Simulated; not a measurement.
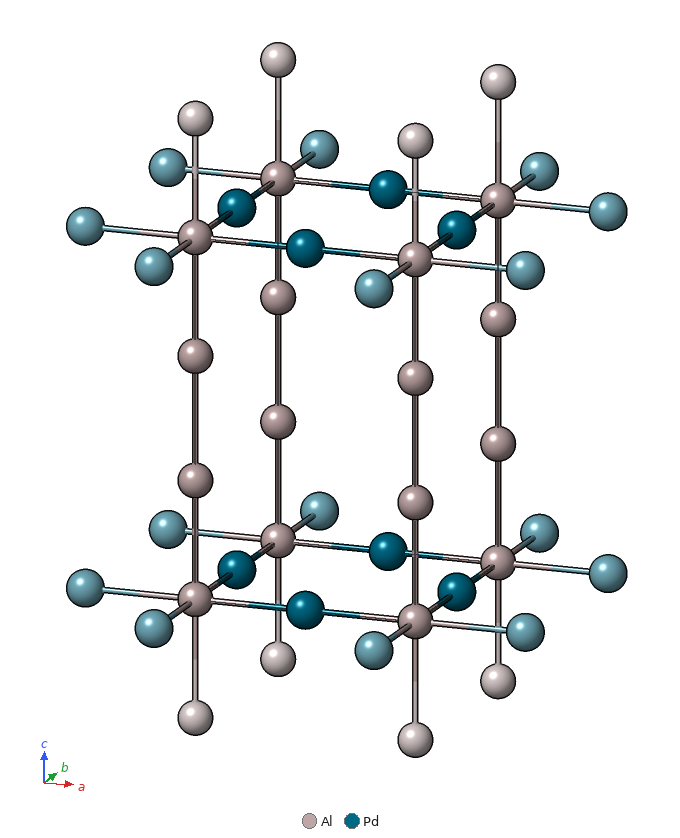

The crystal in a ball-and-stick representation, seen slightly off an axis. The wireframe shows the conventional unit cell. Periodic images bonded to atoms of the box are shown as well, in fainter colours. Cell: a = 4.60 Å, b = 4.60 Å, c = 7.35 Å, α = 90.00°, β = 90.00°, γ = 90.00°.

Provenance: a random cell made by a generator, so it need not be a real form of the compound. Earlier steps of the study, as a rule a relaxation of our own, may have changed the cell and positions, so they can lie some per cent off the listed ones. It was the input of a calculation with the program.

Q: Notes on the structure:

A: Its composition is Al3Pd2. It is primitive tetragonal, space group P4/mmm (No. 123). Counting shared atoms by their share gives 3 Al, 2 Pd, or 5 atoms. The coordination shell of Pd holds two Al in a linear arrangement at about 2.3 Å. Al takes two kinds of site: 2g with two Al in a linear arrangement at about 2.4 to 2.5 Å; 1a with four Pd and two Al in an octahedral arrangement (about 2.3 Å to Pd, 2.4 Å to Al). The bonds build a three-dimensional framework.

Results below were computed with DFT PBE, scalar-relativistic, plane waves, PAW; the settings were an energy cutoff of 420 eV, k-points on an 8×8×6 grid, Gaussian smearing of 0.1 eV, no spin polarisation.

Q: What is the electronic character?

A: No gap: in this calculation bands cross the Fermi level.

Q: How charged are the atoms, by the Bader scheme?

A: Al +0.09 to +1.54 e; Pd -0.87 e.

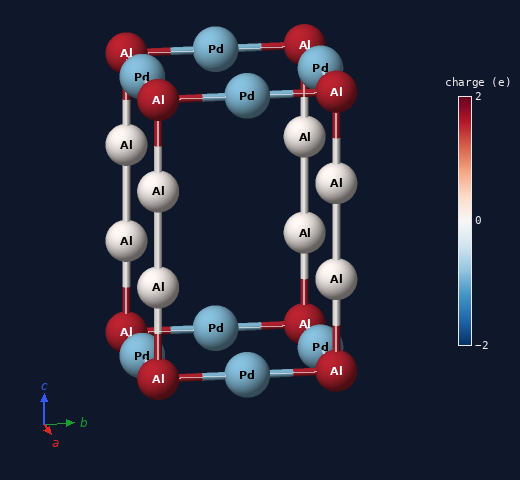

The atoms coloured by those charges. The run's cell of 5 atoms is drawn.

Q: Has the structure come to rest?

A: Yes. All forces vanish to within 0.01 eV/Å. The pressure is 0.0 GPa, close to zero.

Cost: the PBE single point behind this (5 atoms in its input) needed 3 min on one thread of Intel Xeon at 2.5 GHz (Skylake/Cascade Lake), with a peak memory of 0.68 GiB. Launch command: `dft run input.yaml --threads 1 --pin off --max-ram 2560MiB --backend cpu --events-out ev --progress --plain --runs-dir out`. The host was shared, so the time is rough. The program was a development build.
